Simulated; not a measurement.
**Ga₂O₃: band-structure calculation (part 1 of 2)**

- system: Ga₂O₃ (R-3c, 10 atoms in the cell)
- method: DFT, PBE0, plane waves, PAW, no spin polarisation

The structure was built on a prototype by a generator. The geometry comes from this level: r2SCAN. Figures and captions count atoms from 1; the log counts them from 0 in places.

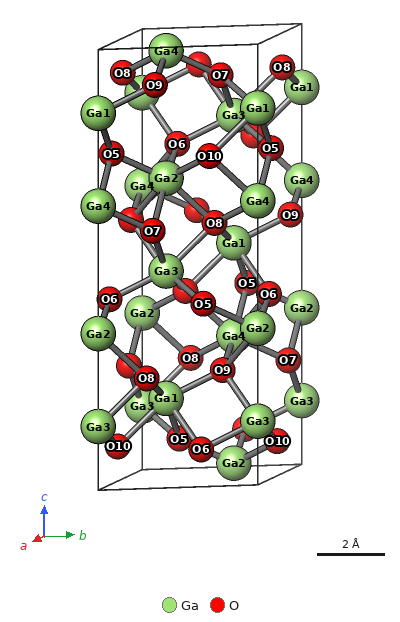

**Figure 1.** The structure (ball-and-stick view of the cell 3 times as large as that of the calculation, set on its symmetry axes, seen slightly off an axis; atoms are numbered from 1 in the order of the input). Near neighbours in the crystal (not all of them lie inside the picture): Ga has 6 O at 1.93 to 2.07 Å; O has 4 Ga at 1.93 to 2.07 Å.

**Input file**
```yaml
crystal:
  lattice:
    - [2.4922599282, 1.4389069404, 4.480644207]
    - [-2.4922599282, 1.4389069404, 4.480644207]
    - [0.0, -2.8778138808, 4.480644207]
  atoms:
    - { symbol: Ga, position: [0.855426099, 0.855426099, 0.855426099] }
    - { symbol: Ga, position: [0.355426099, 0.355426099, 0.355426099] }
    - { symbol: Ga, position: [0.144573901, 0.144573901, 0.144573901] }
    - { symbol: Ga, position: [0.644573901, 0.644573901, 0.644573901] }
    - { symbol: O, position: [0.4463667103, 0.0536332897, 0.75] }
    - { symbol: O, position: [0.0536332897, 0.75, 0.4463667103] }
    - { symbol: O, position: [0.5536332897, 0.9463667103, 0.25] }
    - { symbol: O, position: [0.25, 0.5536332897, 0.9463667103] }
    - { symbol: O, position: [0.9463667103, 0.25, 0.5536332897] }
    - { symbol: O, position: [0.75, 0.4463667103, 0.0536332897] }
kpoints:
  mp_grid: { grid: [4, 4, 4] }
  band_path:
    path:
      - [0.0, 0.0, 0.0]
      - [0.5, 0.5, 0.5]
      - [0.7645800826, 0.2354199174, 0.5]
      - [0.5, -0.2354199174, 0.2354199174]
      - [0.5, 0.0, 0.0]
      - [0.3677099587, -0.3677099587, 0.0]
      - [0.6322900413, 0.0, 0.3677099587]
      - [0.5, 0.0, 0.5]
      - [0.0, 0.166667, -0.166667]
    npoints: 1
hamiltonian:
  xc: pbe0
scf:
  occupations: { method: fixed }
  n_extra_bands: 6
output:
  forces: true
  stress: true
  eigenvalues: true
  write_density: true
  write_potential: true
  elf: true
  volumetric_format: npy
```

Launch command:
```bash
dft run input.yaml --threads 4 --pin off --max-ram 7372MiB --backend cpu --events-out ev --progress --plain --runs-dir out
```

**Output**
```
Warning: output.stress: scf.convergence.dr2_threshold = 1e-7 eV (the SCF's general default) is looser than the 1e-9 eV advised for a printed stress (1e-10 eV for each atom of the cell: 10). What an SCF threshold leaves in a stress goes as its square root, and in the free energy as the threshold itself, and one threshold admits the most on a small cell: of the crystals measured, under no hybrid functional and no lock of the moments, on runs that ended without the residual-converged pass, on stresses that held no estimate of that error, the worst erred by over 100 MPa in a component at 1e-7 eV an atom and by under 5 at 1e-10. Set scf.convergence.dr2_threshold to 1e-9 eV or tighter. The threshold is an SCF's pass mark: one that does not reach it within its budget of iterations ends unconverged, or closes short of it on a stop that the run arms, and scf.convergence.dr2_threshold's page says what that costs each kind of run
Warning: output.stress: scf.exx.energy_threshold = 1e-6 eV is looser than the 1e-7 eV advised for a stress under a hybrid functional (1e-8 eV for each atom of the cell: 10). Every SCF of the exchange loop can meet its threshold on dr2 while the loop round them stops early: no threshold on dr2 bounds what that leaves in the stress. Set scf.exx.energy_threshold to 1e-7 eV or tighter. The threshold is the loop's pass mark: a loop that does not reach it within its budget of cycles ends unconverged, and scf.exx.energy_threshold's page has the law
scf.n_extra_bands = 6 over 44 filled bands (N_el = 88.0): the run solves 50 bands
Engine: dft, x86_64-unknown-linux-gnu
Pseudopotentials: kind: paw
Pseudopotential: Ga, paw, valence charge 13, recommended cutoff 420 eV (normal), Ga.paw
Pseudopotential: O, paw, valence charge 6, recommended cutoff 420 eV (normal), O.paw
Functional definition: PBE0
  parameter a = 0.25
  parameter kappa = 0.804
  parameter beta = 0.06672455060314922
  exchange = (1 - a)*pbe_x(kappa = kappa, mu = beta*pi^2/3) + a*exact_x
  correlation = pbe_c(beta = beta)
davidson cushion auto → on  (no smearing: the cushion is to keep the highest requested band from converging to the state above it; pin scf.eigensolver.cushion to override)
Crystal: 10 atoms, lattice volume = 96.409 Å³
Basis set: ecut = 420 eV, 1887 PW (Γ), exchange–correlation on 72×72×72 points (8 copies of the dense FFT grid, shifted against one another)
Bands: 50, of which v1, the nominal top of the filled ones, is band 44 counted from 1 (43 counted from 0)
Symmetry: 12 space group operations
Space group: R-3c (ITA 167), of the structure as read, at distance tolerance 4.6e-5 Å
k-points: 13 of 64
Non-local potential: Ga, projectors of the file, l = 0: 2, l = 1: 2, l = 2: 3, l = 3: 1
Non-local potential: O, projectors of the file, l = 0: 2, l = 1: 2, l = 2: 1
PAW form: soft (Blöchl's): semilocal exchange-correlation on the pseudo side does not see the compensation charge
PAW frozen core: Ga, regenerated for the run's functional, and the local potential with it (the file was generated under x = pbe(κ = 0.804, μ = 0.2195149727645171), c = pbe(β = 0.06672455060314922))
PAW frozen core: O, regenerated for the run's functional, and the local potential with it (the file was generated under x = pbe(κ = 0.804, μ = 0.2195149727645171), c = pbe(β = 0.06672455060314922))
PAW one-centre angular grid: Ga, 590 points (default); XC on 64 Gauss nodes
PAW one-centre angular grid: O, 110 points (default); XC on 64 Gauss nodes
Initial density: superposition of atomic densities (neutral atoms: chi_scale 0, normalization atom), corrected by the library's trained network
Initial wavefunctions: pseudopotential atomic-orbital guess
Functional: x = pbe(κ = 0.804, μ = 0.2195149727645171), c = pbe(β = 0.06672455060314922), warm-up for x = 0.75 pbe(κ = 0.804, μ = 0.2195149727645171) + 0.25 exact, c = pbe(β = 0.06672455060314922)
SCF iter   1: F=—  HF=-18539.710480 eV  |F-HF|=—  |Δ(HF+E_count)|=         —  Δρ=1.11e-3  dr2=3.28e-4  ethr=1.77e-3  ⟨swp⟩=2.0  Hψ=4335  notcnv=0
preconditioner: auto → none  [insulator: Δε(μ)=2.891 eV  Ē_g=16.766 eV  n_scr=26 (ndim 8)  ℏωp=35.5 eV  f_vac=0.015]
SCF iter   2: F=-18539.712017 eV  HF=-18539.711681 eV  |F-HF|=3.36e-4  |Δ(HF+E_count)|=   1.20e-3  Δρ=5.54e-4  dr2=7.18e-5  ethr=3.73e-7  ⟨swp⟩=5.8  Hψ=2681  notcnv=0  defer=4
SCF 1 stopped early in 2 iterations: F = -18539.712017 eV  dr2 = 7.18e-5
  greatest PAW one-centre occupation: 0.998 electrons in one spin orbital (limit 2), on the Ga atom at site 2 (counted from 0), in its partial waves of l = 2
Initial density: handed on by an earlier stage of this run
Initial wavefunctions: those handed on with the density
Functional: x = 0.75 pbe(κ = 0.804, μ = 0.2195149727645171) + 0.25 exact, c = pbe(β = 0.06672455060314922)
Frozen-core exchange: fock
SCF iter   1: F=—  HF=-18541.835624 eV  |F-HF|=—  |Δ(HF+E_count)|=         —  Δρ=1.67e-2  dr2=1.09e-1  ethr=8.16e-7  ⟨swp⟩=7.5  Hψ=3517  notcnv=0
preconditioner: auto → none  [insulator: Δε(μ)=5.322 eV  Ē_g=20.731 eV  n_scr=26 (ndim 8)  ℏωp=35.5 eV  f_vac=0.016]
SCF iter   2: F=—  HF=-18541.792168 eV  |F-HF|=—  |Δ(HF+E_count)|=   4.35e-2  Δρ=5.84e-3  dr2=1.86e-2  ethr=8.16e-7  ⟨swp⟩=4.0  Hψ=2728  notcnv=0
SCF iter   3: F=—  HF=-18541.849354 eV  |F-HF|=—  |Δ(HF+E_count)|=   5.72e-2  Δρ=4.47e-3  dr2=8.69e-3  ethr=8.16e-7  ⟨swp⟩=4.4  Hψ=2728  notcnv=0
SCF iter   4: F=—  HF=-18541.847261 eV  |F-HF|=—  |Δ(HF+E_count)|=   2.09e-3  Δρ=1.12e-3  dr2=5.57e-4  ethr=8.16e-7  ⟨swp⟩=3.8  Hψ=2102  notcnv=0
SCF iter   5: F=—  HF=-18541.848459 eV  |F-HF|=—  |Δ(HF+E_count)|=   1.20e-3  Δρ=6.91e-4  dr2=3.39e-4  ethr=4.44e-7  ⟨swp⟩=3.7  Hψ=1750  notcnv=0
iter 6 solved again at ethr=1.62e-8 eV; its pass at ethr=3.64e-7 eV (dr2=1.42e-5 eV) is discarded
SCF iter   6: F=-18541.848354 eV  HF=-18541.848367 eV  |F-HF|=1.35e-5  |Δ(HF+E_count)|=   9.19e-5  Δρ=1.24e-4  dr2=2.03e-5  ethr=1.62e-8  ⟨swp⟩=2.9  Hψ=3253  notcnv=0
SCF 2 stopped early in 6 iterations: F = -18541.848354 eV  dr2 = 2.03e-5
  Residual-converged pass: ⟨swp⟩=4.0  Hψ=2141  notcnv=0  max |occ|·‖R‖ = 6.2e-6 eV (tolerance 6.7e-6 eV)  dr2=2.06e-5  dr2_onsite=2.14e-6  max |Δocc| = 0.0e0
hybrid outer 1: dexx = +6.513e-2 eV, tail = 2.55e-4 eV
Frozen-core exchange: fock
SCF iter   1: F=—  HF=-18541.846578 eV  |F-HF|=—  |Δ(HF+E_count)|=         —  Δρ=3.66e-5  dr2=1.33e-6  ethr=1.45e-6  ⟨swp⟩=3.0  Hψ=1504  notcnv=0
preconditioner: auto → none  [insulator: Δε(μ)=5.392 eV  Ē_g=20.673 eV  n_scr=26 (ndim 8)  ℏωp=35.5 eV  f_vac=0.018]
SCF iter   2: F=—  HF=-18541.846591 eV  |F-HF|=—  |Δ(HF+E_count)|=   1.32e-5  Δρ=4.47e-5  dr2=1.07e-6  ethr=7.20e-10  ⟨swp⟩=5.2  Hψ=2850  notcnv=0  defer=1
SCF iter   3: F=—  HF=-18541.846591 eV  |F-HF|=—  |Δ(HF+E_count)|=   2.73e-7  Δρ=9.38e-6  dr2=1.03e-7  ethr=7.20e-10  ⟨swp⟩=3.0  Hψ=1810  notcnv=0
SCF iter   4: F=—  HF=-18541.846591 eV  |F-HF|=—  |Δ(HF+E_count)|=   4.62e-7  Δρ=6.89e-6  dr2=3.03e-8  ethr=2.22e-11  ⟨swp⟩=5.0  Hψ=2446  notcnv=0  defer=1
SCF iter   5: F=-18541.846591 eV  HF=-18541.846591 eV  |F-HF|=3.64e-12  |Δ(HF+E_count)|=   1.12e-8  Δρ=2.20e-7  dr2=4.82e-10  ethr=2.22e-11  ⟨swp⟩=3.1  Hψ=2071  notcnv=0
SCF 3 converged in 5 iterations: F = -18541.846591 eV  dr2 = 4.82e-10
  Residual-converged pass: ⟨swp⟩=2.2  Hψ=1356  notcnv=0  max |occ|·‖R‖ = 9.7e-7 eV (tolerance 9.9e-7 eV)  dr2=4.83e-10  dr2_onsite=1.49e-11  max |Δocc| = 0.0e0
  greatest PAW one-centre occupation: 0.998 electrons in one spin orbital (limit 2), on the Ga atom at site 3 (counted from 0), in its partial waves of l = 2
```

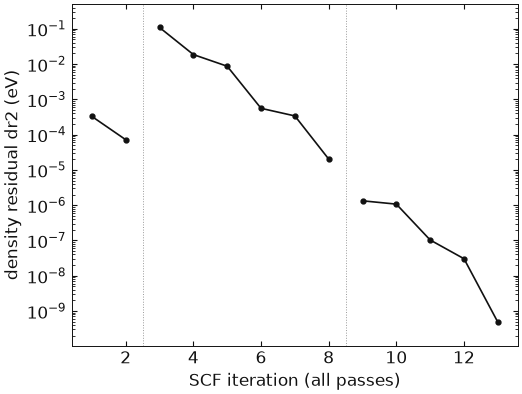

**Figure 2.** Convergence of the self-consistent field: density residual dr2 against the SCF iteration. The run starts with a semilocal functional; after that each stretch between dotted lines is one SCF of the hybrid functional between two exact rebuilds of the exchange operator by the outer loop. Early passes are stopped at a loose threshold. The passes take 2, 6 and 5 iterations.

```
hybrid outer 2: dexx = +4.466e-6 eV, tail = 7.95e-8 eV, Δε = 3.27e-3 eV (about 7.21e-5 eV left of the loop's levels), ΔF = 1.98e-3 eV/Å (tail 6.17e-4)
NSCF: frozen V_eff on 9 k-points
hybrid SCF converged: 2 outer / 11 inner (+2 warm-up), last move |dexx| = 4.47e-6 eV, tail = 7.95e-8 eV
Stability not checked: this state was not tested for a lower state beside it, because the functional holds exact exchange (a hybrid, or Hartree-Fock), whose exchange loop this test does not read (fock_operator; see scf.lower_state_search)
Free energy (F): -18541.846591 eV
Frozen-core exchange: fock
Harris-Foulkes:  -18541.846591 eV  (|F-HF|=3.64e-12)
Internal energy: -18541.846591 eV  (E = F + TS)
E sigma→0 (E₀):  -18541.846591 eV
Fermi energy:    7.554614 eV
--- Per-component energies (eV) ---
  E_band       = -230.849744
  E_kinetic    = 1527.473294
  E_local      = -8523.834292  (includes V_loc(G=0)·N_el)
  E_nonlocal   = 2025.159220
  E_hartree    = 3868.488958
  E_xc         = -549.253277
  E_vxc        = -610.203711  (∫ρ·V_xc dr)
  E_exx        = -348.573046  (= α·E_x^exact, valence–valence)
  E_paw        = -8773.577062  (= ΣΔE_a)
  E_vpaw       = -1689.290426  (= ΣTr[D̂ρ^β])
  E_aug_tail   = 0.014568  (compensation charges beyond the density's cutoff)
  E_ewald      = -7767.838492
  E_core_change = 0.093538  (= ΣΔE_core)
  E_smearing   = -0.000000  (= −TS)
  E_closure    = 0.000000  (closes the sum)
  Σ components = -18541.846591   (vs F -18541.846591, Δ=3.64e-12)
--- Forces (eV/Å), atoms counted from 1 ---
  atom   1  Ga    -0.00000000     0.00000000     0.00374372
  atom   2  Ga     0.00000000     0.00000000     0.00374372
  atom   3  Ga     0.00000000    -0.00000000    -0.00374372
  atom   4  Ga    -0.00000000    -0.00000000    -0.00374372
  atom   5  O      0.00100288     0.00000000     0.00000000
  atom   6  O     -0.00050144    -0.00086852    -0.00000000
  atom   7  O     -0.00100288     0.00000000    -0.00000000
  atom   8  O      0.00050144    -0.00086852    -0.00000000
  atom   9  O      0.00050144     0.00086852     0.00000000
  atom  10  O     -0.00050144     0.00086852     0.00000000
  max |Σ_I F_I| component: 9.32e-18 eV/Å
--- Stress (GPa, compression-positive) ---
       -0.511242      -0.000000      -0.000000
        0.000000      -0.511242       0.000000
        0.000000       0.000000      -0.330432
  P = ⅓ Tr σ = -0.4510 GPa (-4.510 kbar)
--- Band table (eV; the first three rows and the last of 13) ---
```

The PBE0 single point behind this (10 atoms in its input) took 52 s of wall time on 4 threads of Intel Xeon 6975P-C (Granite Rapids), with a peak memory of 1.7 GiB. The host was shared, and the program was a development build.
